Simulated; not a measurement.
Sr$_{3}$Ti$_{2}$O$_{3}$

The calculation's input:

```
crystal:
  lattice:
    - [2.8422415839, 1.6409689436, 9.4153381851]
    - [-2.8422415839, 1.6409689436, 9.4153381851]
    - [0.0, -3.2819378872, 9.4153381851]
  atoms:
    - { symbol: Sr, position: [0.9145896955, 0.9145896955, 0.9145896955] }
    - { symbol: Sr, position: [0.0854103045, 0.0854103045, 0.0854103045] }
    - { symbol: Sr, position: [0.5, 0.5, 0.5] }
    - { symbol: Ti, position: [0.7981694886, 0.7981694886, 0.7981694886], spin: 0.9 }
    - { symbol: Ti, position: [0.2018305114, 0.2018305114, 0.2018305114], spin: 0.9 }
    - { symbol: O, position: [0.0, 0.0, 0.5] }
    - { symbol: O, position: [0.5, 0.0, 0.0] }
    - { symbol: O, position: [0.0, 0.5, 0.0] }
basis:
  ecutwfc: 420
kpoints:
  mp_grid: { grid: [6, 6, 6] }
hamiltonian:
  xc: pbe
scf:
  occupations: { method: gaussian, width: 0.1 }
  n_extra_bands: 20
output:
  forces: true
  stress: true
  eigenvalues: true
  populations: true
  dos: { projected: true, de: 0.02, nscf_kmesh: { grid: [8, 8, 8] } }
  bader: false
  write_density: true
  write_potential: true
  elf: true
  volumetric_format: npy
magnetization:
  spin_polarized: true
```

Launched as:

```sh
dft run input.yaml --threads 1 --pin off --max-ram 2560MiB --backend cpu --events-out ev --progress --plain --runs-dir out
```

Below, planes, directions and counts refer to the conventional cell (a = 5.68 Å, b = 5.68 Å, c = 28.25 Å, α = 90.00°, β = 90.00°, γ = 120.00°).

Space group R-3m; a generated structure, not necessarily the stable one; spin-polarised.

Theory: DFT PBE, scalar-relativistic, plane waves, PAW.

The density is the valence pseudo-density of a PAW calculation; it isn't the true density close to the nuclei.

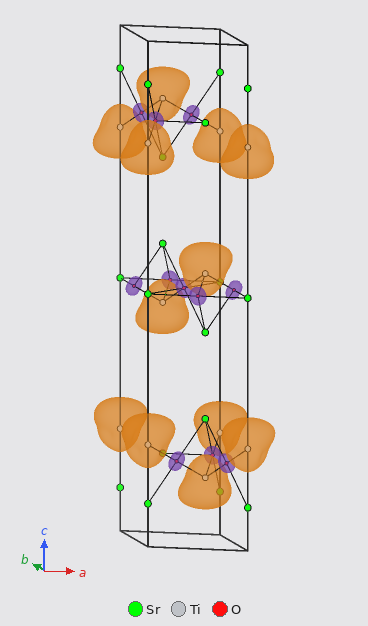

Figure 1. Isosurfaces of the spin density at +0.04 (orange) and −0.04 e/Å³ (purple), seen slightly off an axis. Sticks mark near contacts.

Question: Describe the spin distribution.

Answer: The largest spin moments sit on Ti: +0.8 μB (×6) in one cell of 24 atoms, with smaller moments on Sr (up to +0.08 μB) and O (up to −0.05 μB): parallel main moments (a ferromagnetic arrangement) in this solution. The cell of the calculation (8 atoms) carries 4.5 μB of net spin moment.

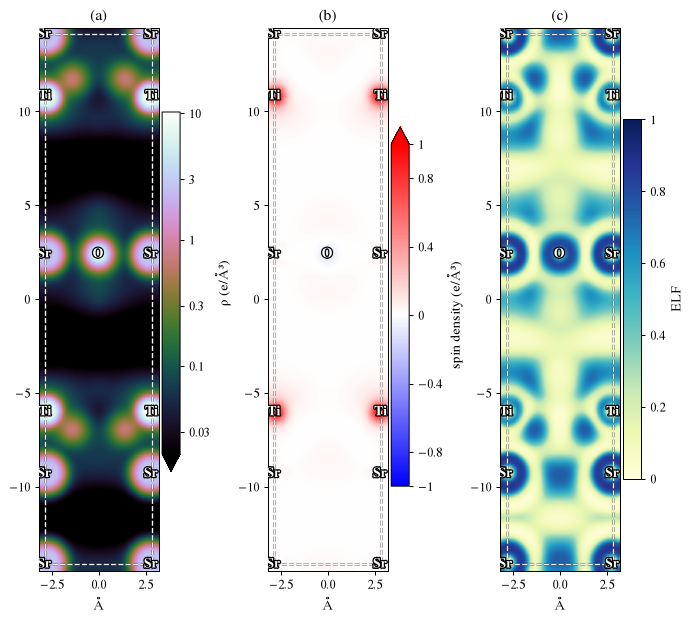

Figure 2. (a) valence charge density (pseudo); (b) spin density; (c) ELF on the (010) plane of the conventional cell.

Question: What does the map show?

Answer: Atoms in the plane: Sr, Ti and O. Atoms just off the plane (O, 0.8 Å away) can leave unmarked features too. Sr–O (2.84 Å): ρ at the midpoint is about 0.12 e/Å³; the ELF is about 0.05 at the midpoint: no localised pair shows between them. Between the atoms the lowest density in this plane is 0.005 e/Å³. The features right at Sr and Ti lie inside the PAW spheres, where the map follows smoothed inner orbitals and isn't to be read closely.

Question: Does the calculation make it a metal, or give it a gap?

Answer: It has no gap at the Fermi level in this calculation; for some compounds with open d or f shells that is a failure of the functional, or of the magnetic order tried, and not a property.

Run time: the PBE single point behind this (8 atoms in its input) took 3.9 min (wall time) on one thread of Arm Neoverse V1, with a peak memory of 1.1 GiB. The host was shared, so the time is rough. The program was a development build.
